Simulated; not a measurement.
InP: geometry relaxation (part 1 of 2)

The run: geometry relaxation of InP (4 atoms in the cell). Method and program: DFT PBE, scalar-relativistic, plane waves, PAW, no spin polarisation.

The structure was built on a prototype by a generator; it need not be a known phase.

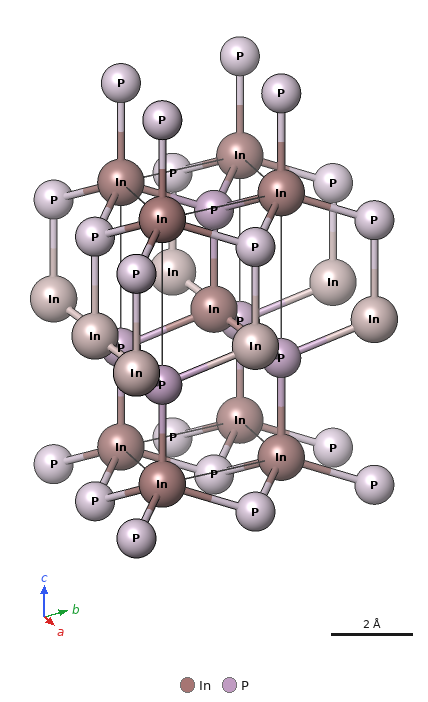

Figure 1. The input geometry (ball-and-stick view of the cell of the calculation, seen slightly off an axis; neighbours outside the cell are drawn fainter). Near neighbours in the crystal (not all of them lie inside the picture): In has 4 P at 2.54 Å; P has 4 In at 2.54 Å.

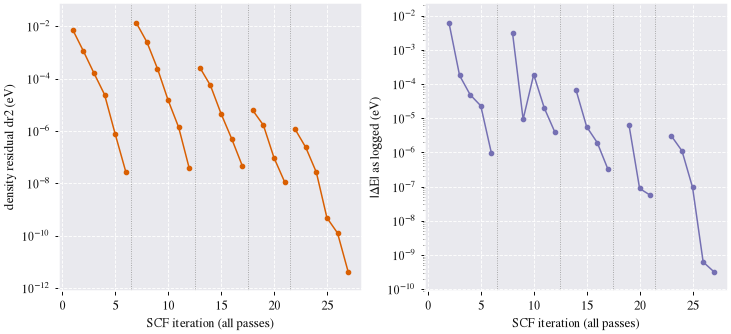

Figure 2. Convergence of the self-consistent field: density residual dr2 and size of the energy change against the SCF iteration. The dotted lines part the SCF passes of the relaxation: geometry steps, rejected trials and re-solves on a re-selected basis. The 5 passes take 4 to 6 iterations each, 27 in all.

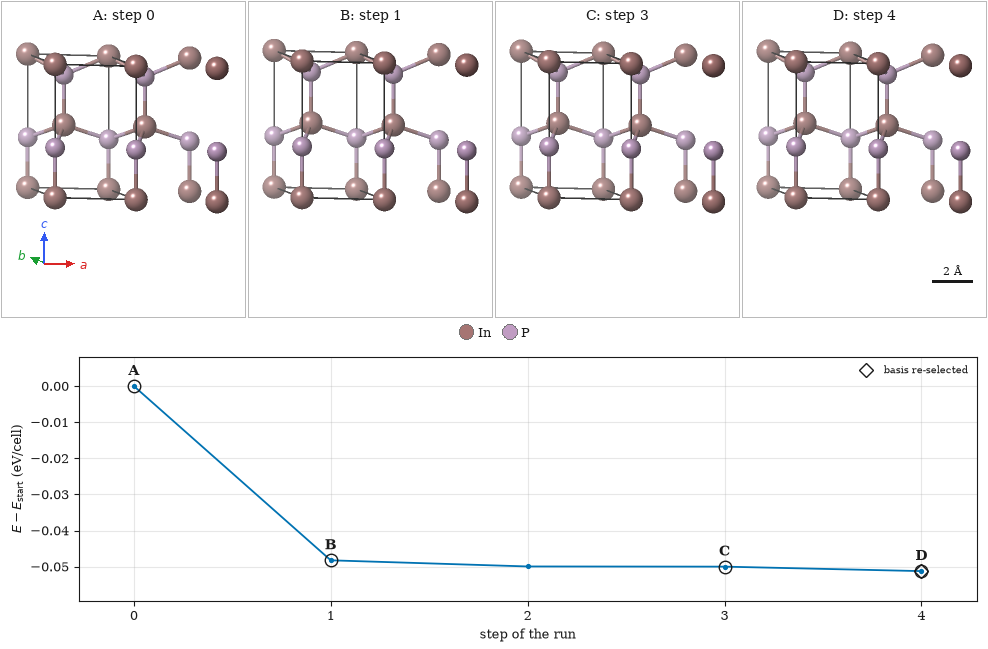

Figure 3. Frames of the relaxation (ball-and-stick view of the cell of the calculation, repeated 2 × 1 × 1, seen slightly off an axis) above the curves, on which the letters mark them (the first geometry is step 0 here and step 1 in the log).

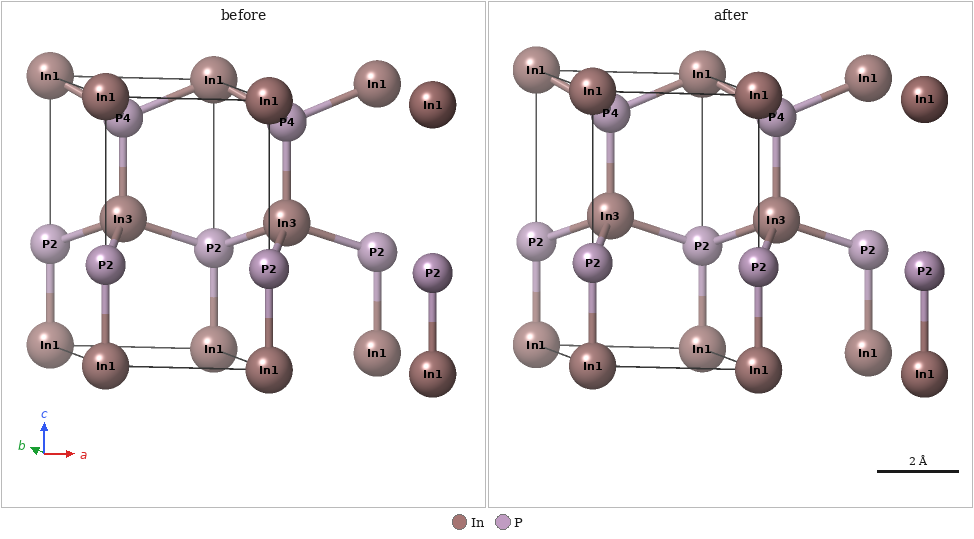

Figure 4. Before (left) and after (right) the relaxation, at one scale (ball-and-stick view of the cell of the calculation, repeated 2 × 1 × 1, seen slightly off an axis). No atom moves by more than 0.005 Å relative to the cell. The volume changes by +5.1 %, with a = b 4.144 → 4.207 Å (+1.5 %), c 6.768 → 6.903 Å (+2.0 %). Distances before and after: In1–P2 2.538 → 2.587 Å, In1–P4 2.538 → 2.578 Å. The space group stays P6_3mc (No. 186). The energy falls by 50.0 meV per cell of the calculation in 3 geometry steps. The largest force component goes from 0.023 to 0.00024 eV/Å. Pressure: 3.32 GPa at the start and 0.01 GPa at the end. A last SCF at the same geometry on a re-selected plane-wave basis shifts the energy by −1.2 meV per cell of the calculation. (Atoms are counted from 1 in the order of the input.)

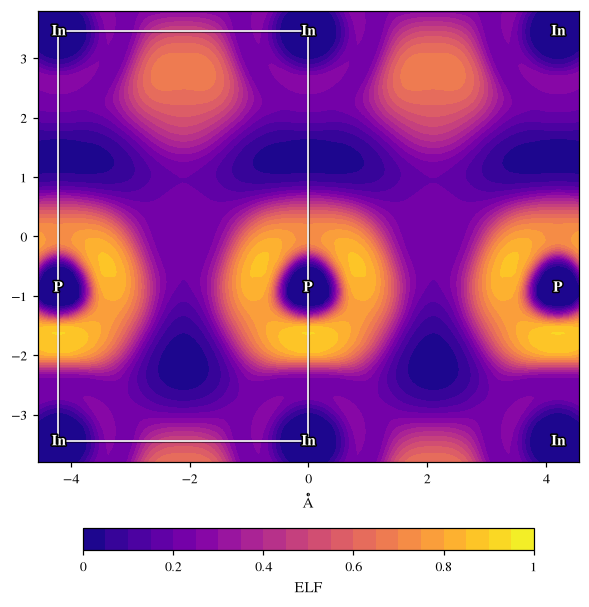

Figure 5. ELF on the (100) plane of the conventional cell. The section cuts through In and P sites. In–P (2.59 Å): the ELF is about 0.55 at the midpoint. The fields are those of the smooth PAW valence density.

The input that produced these results follows, with the program's output.

### The input
```yaml
crystal:
  lattice:
    - [4.144353, 0.0, 0.0]
    - [-2.072176, 3.589115, 0.0]
    - [0.0, 0.0, 6.7677]
  atoms:
    - { symbol: In, position: [0.0, 0.0, 0.0] }
    - { symbol: P, position: [0.0, 0.0, 0.375] }
    - { symbol: In, position: [0.33333333, 0.66666667, 0.5] }
    - { symbol: P, position: [0.33333333, 0.66666667, 0.875] }
basis:
  ecutwfc: 420
kpoints:
  mp_grid: { grid: [12, 12, 4] }
hamiltonian:
  xc: pbe
scf:
  occupations: { method: gaussian, width: 0.02 }
output:
  forces: true
  stress: true
  eigenvalues: true
  write_density: true
  write_potential: true
  elf: true
  volumetric_format: npy
relax:
  adjacent_minimum: "off"
  f_tol: 0.005
  max_steps: 80
  cell: { stress_tol: 0.05 }
```

Command:
```bash
dft run input.yaml --threads 1 --pin off --max-ram 2560MiB --backend cpu --events-out ev --progress --plain --runs-dir out
```

### Output
```
Engine: dft, aarch64-unknown-linux-gnu
Pseudopotentials: kind: paw
Pseudopotential: In, paw, valence charge 13, recommended cutoff 420 eV (normal), In.paw
Pseudopotential: P, paw, valence charge 5, recommended cutoff 420 eV (normal), P.paw
Functional definition: PBE
  parameter kappa = 0.804
  parameter beta = 0.06672455060314922
  exchange = pbe_x(kappa = kappa, mu = beta*pi^2/3)
  correlation = pbe_c(beta = beta)
Crystal: 4 atoms, lattice volume = 100.667 Å³
Basis set: ecut = 420 eV, 1967 PW (Γ), exchange–correlation on 60×60×96 points (8 copies of the dense FFT grid, shifted against one another)
Bands: 22, of which v1, the nominal top of the filled ones, is band 18 counted from 1 (17 counted from 0)
Symmetry: 12 space group operations
Space group: P63mc (ITA 186), of the structure as read, at distance tolerance 4.7e-5 Å
k-points: 57 of 576 (time reversal used)
Non-local potential: In, projectors of the file, l = 0: 2, l = 1: 2, l = 2: 2, l = 3: 2
Non-local potential: P, projectors of the file, l = 0: 2, l = 1: 2, l = 2: 2
PAW form: soft (Blöchl's): semilocal exchange-correlation on the pseudo side does not see the compensation charge
PAW one-centre angular grid: In, 590 points (default); XC on 64 Gauss nodes
PAW one-centre angular grid: P, 110 points (default); XC on 64 Gauss nodes
Initial density: superposition of atomic densities (neutral atoms: chi_scale 0, normalization atom), corrected by the library's trained network
Initial wavefunctions: pseudopotential atomic-orbital guess
Functional: x = pbe(κ = 0.804, μ = 0.2195149727645171), c = pbe(β = 0.06672455060314922)
SCF iter   1: F=—  HF=-12707.950123 eV  |F-HF|=—  |Δ(HF+E_count)|=         —  Δρ=1.87e-3  dr2=7.27e-3  ethr=1.77e-3  ⟨swp⟩=7.8  Hψ=7138  notcnv=0
preconditioner: auto → Resta (q_TF=auto, 2.299 Å⁻¹)  ε∞=3.8  [insulator: Δε(μ)=0.780 eV  Ē_g=13.314 eV  σ=0.020 eV  W_gap=1.00  n_scr=22 (ndim 8)  ℏωp=22.2 eV  f_vac=0.031  D(μ)=0.00/eV (n_scr^D=0)  ε∞_Penn≈3.8]
SCF iter   2: F=—  HF=-12707.943968 eV  |F-HF|=—  |Δ(HF+E_count)|=   6.15e-3  Δρ=9.28e-4  dr2=1.13e-3  ethr=2.02e-5  ⟨swp⟩=2.5  Hψ=2981  notcnv=0
SCF iter   3: F=—  HF=-12707.943791 eV  |F-HF|=—  |Δ(HF+E_count)|=   1.78e-4  Δρ=2.89e-4  dr2=1.62e-4  ethr=3.15e-6  ⟨swp⟩=3.0  Hψ=2322  notcnv=0
SCF iter   4: F=—  HF=-12707.943839 eV  |F-HF|=—  |Δ(HF+E_count)|=   4.86e-5  Δρ=1.36e-4  dr2=2.45e-5  ethr=4.51e-7  ⟨swp⟩=2.0  Hψ=1637  notcnv=0
SCF iter   5: F=—  HF=-12707.943862 eV  |F-HF|=—  |Δ(HF+E_count)|=   2.31e-5  Δρ=2.60e-5  dr2=7.76e-7  ethr=6.82e-8  ⟨swp⟩=3.0  Hψ=2613  notcnv=0
SCF iter   6: F=-12707.943863 eV  HF=-12707.943863 eV  |F-HF|=8.21e-8  |Δ(HF+E_count)|=   9.68e-7  Δρ=4.61e-6  dr2=2.81e-8  ethr=2.78e-10  ⟨swp⟩=12.3  Hψ=10262  notcnv=0
SCF 1 converged in 6 iterations: F = -12707.943863 eV  dr2 = 2.81e-8
  greatest PAW one-centre occupation: 0.981 electrons in one spin orbital (limit 2), on the In atom at site 2 (counted from 0), in its partial waves of l = 2
relax step   1: F+E_penalty+E_count = -12707.94386341 eV  Δ(F+E_penalty+E_count) = +0.000e0 eV  max|allowed force component| = 2.301e-2 eV/Å  Δτ_max = 0.0000 Å  P = +3.315 GPa  Ω = 100.667 Å³  (6 SCF iters, dr2 threshold 1.00e-7 eV, accepted)
Crystal: 4 atoms, lattice volume = 106.683 Å³
Basis set: ecut = 420 eV, 2069 PW (Γ), exchange–correlation on 60×60×96 points (8 copies of the dense FFT grid, shifted against one another)
Initial density: handed on by an earlier stage of this run
Initial wavefunctions: those handed on with the density
iter 1 solved again at ethr=3.82e-5 eV; its pass at ethr=3.10e-3 eV (dr2=1.37e-2 eV) is discarded
SCF iter   1: F=—  HF=-12707.995012 eV  |F-HF|=—  |Δ(HF+E_count)|=         —  Δρ=2.56e-3  dr2=1.34e-2  ethr=3.82e-5  ⟨swp⟩=2.1  Hψ=8263  notcnv=0
preconditioner: auto → Resta (q_TF=auto, 2.276 Å⁻¹)  ε∞=3.7  [insulator: Δε(μ)=0.429 eV  Ē_g=13.104 eV  σ=0.020 eV  W_gap=1.00  n_scr=22 (ndim 8)  ℏωp=21.6 eV  f_vac=0.043  D(μ)=0.00/eV (n_scr^D=0)  ε∞_Penn≈3.7]
SCF iter   2: F=—  HF=-12707.991904 eV  |F-HF|=—  |Δ(HF+E_count)|=   3.11e-3  Δρ=1.18e-3  dr2=2.48e-3  ethr=3.73e-5  ⟨swp⟩=2.0  Hψ=1789  notcnv=0
SCF iter   3: F=—  HF=-12707.991895 eV  |F-HF|=—  |Δ(HF+E_count)|=   9.32e-6  Δρ=3.72e-4  dr2=2.38e-4  ethr=6.88e-6  ⟨swp⟩=2.0  Hψ=1690  notcnv=0
SCF iter   4: F=—  HF=-12707.992084 eV  |F-HF|=—  |Δ(HF+E_count)|=   1.89e-4  Δρ=9.12e-5  dr2=1.51e-5  ethr=6.62e-7  ⟨swp⟩=2.0  Hψ=1695  notcnv=0
SCF iter   5: F=—  HF=-12707.992104 eV  |F-HF|=—  |Δ(HF+E_count)|=   1.98e-5  Δρ=3.61e-5  dr2=1.37e-6  ethr=4.19e-8  ⟨swp⟩=2.0  Hψ=2282  notcnv=0
SCF iter   6: F=-12707.992108 eV  HF=-12707.992107 eV  |F-HF|=1.08e-7  |Δ(HF+E_count)|=   3.90e-6  Δρ=4.77e-6  dr2=3.73e-8  ethr=1.11e-9  ⟨swp⟩=13.1  Hψ=10307  notcnv=0
SCF 2 converged in 6 iterations: F = -12707.992108 eV  dr2 = 3.73e-8
  greatest PAW one-centre occupation: 0.981 electrons in one spin orbital (limit 2), on the In atom at site 0 (counted from 0), in its partial waves of l = 2
relax step   2: F+E_penalty+E_count = -12707.99210752 eV  Δ(F+E_penalty+E_count) = -4.824e-2 eV  max|allowed force component| = 1.763e-2 eV/Å  Δτ_max = 0.0033 Å  P = -0.490 GPa  Ω = 106.683 Å³  energy of the carried Pulay correction = -1.423e-3 eV  (6 SCF iters, dr2 threshold 4.00e-7 eV, accepted)
Crystal: 4 atoms, lattice volume = 105.886 Å³
Basis set: ecut = 420 eV, 2057 PW (Γ), exchange–correlation on 60×60×96 points (8 copies of the dense FFT grid, shifted against one another)
iter 1 solved again at ethr=7.08e-7 eV; its pass at ethr=3.10e-3 eV (dr2=2.55e-4 eV) is discarded
```

Time and hardware: the PBE cell relaxation behind this (4 atoms in its input) took 78 s (wall time) on one thread of Arm Neoverse V1, with a peak memory of 0.41 GiB. The host was shared with other jobs. The program was a development build.
